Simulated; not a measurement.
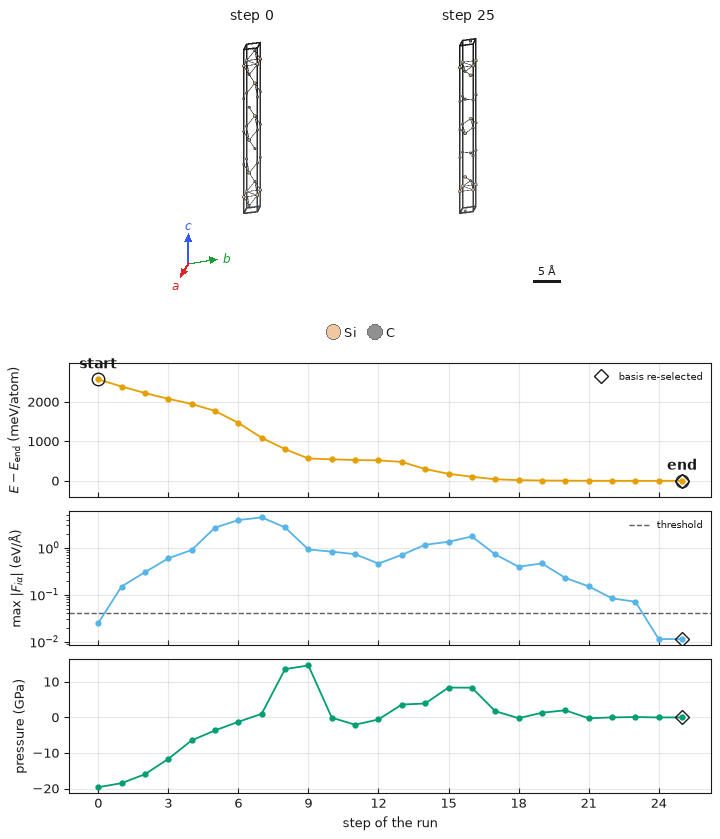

First and last geometry of a relaxation of solid Si2C3 (a generated structure, set up in R-3m) (coarse preliminary run), with the history of the run. Style: ball-and-stick. Shown: the conventional cell (3 times the calculation's cell), from a free direction. Lengths and directions refer to the drawn axes.

Level of theory: DFT PBE, scalar-relativistic, plane waves, PAW. Settings: plane-wave cutoff 420 eV; k-point mesh 6 × 6 × 6; occupations gaussian; smearing width 0.1 eV; no spin polarisation; cell and atoms relaxed; force threshold 0.04 eV/Å; at most 70 steps.

### What do the curves and the structures tell?

It converged. The largest moves relative to the cell, 1.12 Å, are those of C atoms. By element the largest moves are C 1.12 Å, Si 1.01 Å. The drawn cell changes as follows: a = b 2.690 → 2.619 Å (−2.7 %), c 32.948 → 33.708 Å (+2.3 %); the volume changes by −3.1 %. Among the contacts that change: C–Si 2.690 → 4.632 Å, Si–Si 4.660 → 2.904 Å, C–C 2.690 → 1.512 Å, C–Si 2.690 → 1.955 Å. New near contacts form, among them: C–C (2.69 → 1.51 Å). The space group stays R-3m (No. 166). After 24 accepted moves (25 points after the start) the energy has fallen by 2571 meV per atom. The largest force component goes from 0.025 to 0.011 eV/Å. Pressure: −19.64 GPa at the start and −0.02 GPa at the end. The SCF was repeated once at an unchanged geometry on a basis and grid sized afresh for the cell, which shifted the energy by 0.4 meV per atom at most.

```tsv
step	E − E(0), meV/atom	largest force component, eV/Å	pressure, GPa	volume, Å³/atom	note
0	0.00	0.0249	-19.64	13.767	
1	-181.04	0.1496	-18.50	12.568	
2	-346.61	0.3012	-15.99	11.534	
3	-492.18	0.5964	-11.68	10.677	
4	-622.21	0.8937	-6.48	9.964	
5	-799.21	2.6874	-3.67	9.415	
6	-1102.92	3.8876	-1.26	8.944	
7	-1480.05	4.4483	1.00	8.493	
8	-1769.65	2.7175	13.57	8.032	
9	-2004.74	0.9202	14.58	8.059	
10	-2025.86	0.8273	-0.09	8.589	
11	-2044.63	0.7299	-2.07	8.771	
12	-2052.51	0.4613	-0.58	8.764	
13	-2092.12	0.7059	3.60	8.891	
14	-2273.13	1.1590	3.90	9.196	
15	-2393.25	1.3423	8.38	9.487	
16	-2468.58	1.7415	8.34	9.886	
17	-2531.92	0.7228	1.75	10.610	
18	-2552.67	0.3951	-0.24	11.175	
19	-2563.62	0.4641	1.30	11.886	
20	-2567.14	0.2281	1.99	11.953	
21	-2569.97	0.1508	-0.26	12.373	
22	-2571.40	0.0837	-0.02	12.836	
23	-2571.65	0.0710	0.09	13.247	
24	-2571.61	0.0114	-0.02	13.346	
25	-2571.24	0.0113	-0.02	13.346	same geometry, new basis
```

The PBE cell relaxation behind this (5 atoms in its input) took 2.2 min on one thread of Intel Xeon at 2.5 GHz (Skylake/Cascade Lake), with a peak memory of 0.36 GiB. The command was `dft run input.yaml --threads 1 --pin off --max-ram 2560MiB --backend cpu --events-out ev --progress --plain --runs-dir out`. The host was shared, and the program was a development build.
